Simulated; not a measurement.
**A series of single points on SbPt**

System: SbPt (2 atoms in the cell).
Method: DFT PBE, scalar-relativistic, plane waves, PAW, no spin polarisation.

The 9 runs differ only in the geometry, by an even scaling of the cell at fixed fractional positions. The structure was built on a prototype by a generator; it need not be a known phase.

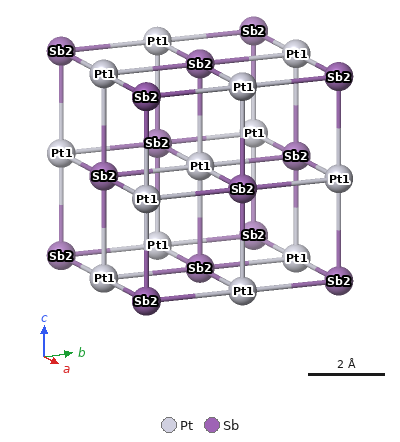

Figure 1. The structure of run 5 (ball-and-stick view of the cell 4 times as large as that of the calculation, set on its symmetry axes, seen slightly off an axis; atoms are numbered from 1 in the order of the input). An atom can appear more than once, as a periodic image.

**Input of run 5**
```yaml
crystal:
  lattice:
    - [0.0, 2.7693510044, 2.7693510044]
    - [2.7693510044, 0.0, 2.7693510044]
    - [2.7693510044, 2.7693510044, 0.0]
  atoms:
    - { symbol: Pt, position: [0.5, 0.5, 0.5] }
    - { symbol: Sb, position: [0.0, 0.0, 0.0] }
basis:
  ecutwfc: 420
  ecutrho_ratio: 4
kpoints:
  mp_grid: { grid: [12, 12, 12] }
hamiltonian:
  xc: pbe
scf:
  occupations: { method: gaussian, width: 0.05 }
output:
  forces: true
  stress: true
  eigenvalues: true
```

Command:
```bash
dft run input.yaml --threads 2 --pin off --max-ram 2662MiB --backend cpu --events-out ev --progress --plain --runs-dir out
```

Run 4 differs from it as follows:
```diff
-    - [0.0, 2.7693510044, 2.7693510044]
-    - [2.7693510044, 0.0, 2.7693510044]
-    - [2.7693510044, 2.7693510044, 0.0]
+    - [0.0, 2.7560391173, 2.7560391173]
+    - [2.7560391173, 0.0, 2.7560391173]
+    - [2.7560391173, 2.7560391173, 0.0]
```

**Results, with one run withheld**

| run | volume per atom (Å³) | free energy per atom, from the lowest run given (meV) | pressure (GPa) |
| --- | --- | --- | --- |
| 1 | 20.090 | 31.95 | 8.58 |
| 2 | 20.187 | 27.01 | 7.81 |
| 3 | 20.507 | 13.85 | 5.40 |
| 4 | 20.934 | ? | ? |
| 5 | 21.239 | 0.27 | 0.71 |
| 6 | 21.361 | 0.00 | 0.01 |
| 7 | 21.789 | 3.02 | −2.24 |
| 8 | 22.857 | 33.90 | −6.78 |
| 9 | 23.498 | 65.40 | −8.90 |

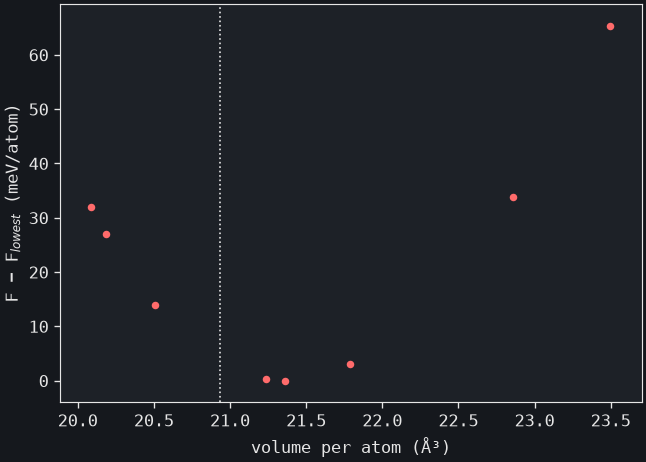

Figure 2. Free energy per atom of the runs given; the dotted line marks run 4.

Estimate the energy of run 4 from the others.

A cubic polynomial in V^(−2/3) (the Birch–Murnaghan form), fitted to the 8 runs given, misses them by at most 0.02 meV per atom. With x = V^(−2/3) − 0.12977 Å⁻², it reads F = 0.0098053 − 247.66 x + 1.0584e+06 x² + 4.5484e+06 x³ (meV per atom). At run 4 it gives 3.33 meV per atom, and the run itself gives 3.33. The slope of the fit gives a pressure −dF/dV of 2.54 GPa there, and the run prints 2.54 GPa. The fit has its minimum at 21.362 Å³ per atom, where V d²F/dV² gives 119 GPa: the bulk modulus at this level, since symmetry fixes the shape and the positions.

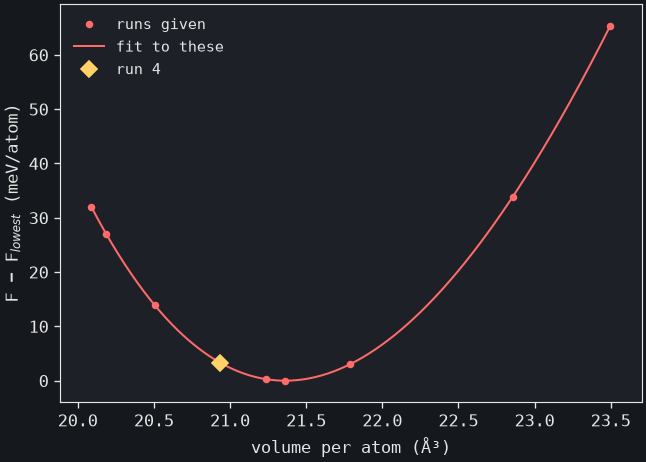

Figure 3. The fit and the withheld run.

**Output, shortened to warnings, some set-up lines, iterations and results (run 4)**
```
Basis set: ecut = 420 eV, 869 PW (Γ), exchange–correlation on 54×54×54 points (8 copies of the dense FFT grid, shifted against one another)
Symmetry: 48 space group operations
k-points: 72 of 1728
Initial density: superposition of atomic densities (neutral atoms: chi_scale 0, normalization atom), corrected by the library's trained network
[...]
SCF iter   1: F=—  HF=-19008.047317 eV  |F-HF|=—  |Δ(HF+E_count)|=         —  Δρ=3.42e-3  dr2=6.00e-3  ethr=1.77e-3  ⟨swp⟩=6.0  Hψ=6994  notcnv=0
SCF iter   2: F=—  HF=-19008.046037 eV  |F-HF|=—  |Δ(HF+E_count)|=   1.28e-3  Δρ=1.29e-3  dr2=3.23e-4  ethr=1.82e-5  ⟨swp⟩=2.0  Hψ=2531  notcnv=0
SCF iter   3: F=—  HF=-19008.046108 eV  |F-HF|=—  |Δ(HF+E_count)|=   7.14e-5  Δρ=5.83e-4  dr2=4.88e-5  ethr=9.78e-7  ⟨swp⟩=2.2  Hψ=1934  notcnv=0  defer=4
SCF iter   4: F=—  HF=-19008.046126 eV  |F-HF|=—  |Δ(HF+E_count)|=   1.78e-5  Δρ=7.01e-5  dr2=1.74e-6  ethr=1.48e-7  ⟨swp⟩=2.1  Hψ=2640  notcnv=0  defer=4
SCF iter   5: F=—  HF=-19008.046126 eV  |F-HF|=—  |Δ(HF+E_count)|=   4.78e-7  Δρ=1.52e-5  dr2=1.41e-7  ethr=5.26e-9  ⟨swp⟩=2.0  Hψ=1963  notcnv=0  defer=4
SCF iter   6: F=-19008.046126 eV  HF=-19008.046126 eV  |F-HF|=6.57e-9  |Δ(HF+E_count)|=   4.93e-9  Δρ=6.14e-6  dr2=2.20e-8  ethr=3.03e-10  ⟨swp⟩=5.8  Hψ=5344  notcnv=0
SCF 1 converged in 6 iterations: F = -19008.046126 eV  dr2 = 2.20e-8
SCF converged after 6 iterations
Free energy (F): -19008.046126 eV
Harris-Foulkes:  -19008.046126 eV  (|F-HF|=6.57e-9)
Internal energy: -19008.044718 eV  (E = F + TS)
E sigma→0 (E₀):  -19008.045422 eV
Entropy (-TS):   -0.001408 eV (-0.704 meV/atom)
Fermi energy:    15.690700 eV
--- Per-component energies (eV) ---
  E_band       = -348.523102
  E_kinetic    = 848.101575
  E_local      = -3288.892365  (includes V_loc(G=0)·N_el)
  E_nonlocal   = 564.256009
  E_hartree    = 1358.271336
  E_xc         = -401.230414
  E_vxc        = -400.473626  (∫ρ·V_xc dr)
  E_paw        = -14032.118473  (= ΣΔE_a)
  E_vpaw       = -788.050702  (= ΣTr[D̂ρ^β])
  E_aug_tail   = 0.000200  (compensation charges beyond the density's cutoff)
  E_ewald      = -4056.432587
  E_smearing   = -0.001408  (= −TS)
  E_closure    = 0.000000  (closes the sum)
  Σ components = -19008.046126   (vs F -19008.046126, Δ=0.00e0)
--- Forces (eV/Å), atoms counted from 1 ---
  atom   1  Pt     0.00000000    -0.00000000     0.00000000
  atom   2  Sb    -0.00000000     0.00000000     0.00000000
  max |Σ_I F_I| component: 1.30e-28 eV/Å
--- Stress (GPa, compression-positive) ---
        2.539871       0.000000       0.000000
        0.000000       2.539871       0.000000
        0.000000       0.000000       2.539871
  P = ⅓ Tr σ = 2.5399 GPa (25.399 kbar)
```

Notes: Spin–orbit coupling is left out, which matters for Pt.

Run times: 9 timed runs behind this (PBE single point; inputs of 2 atoms) needed 1.4 to 1.6 s of wall time each (median 1.4 s), on 2 threads of Arm Neoverse V2. The hosts were shared, and the program was a development build.
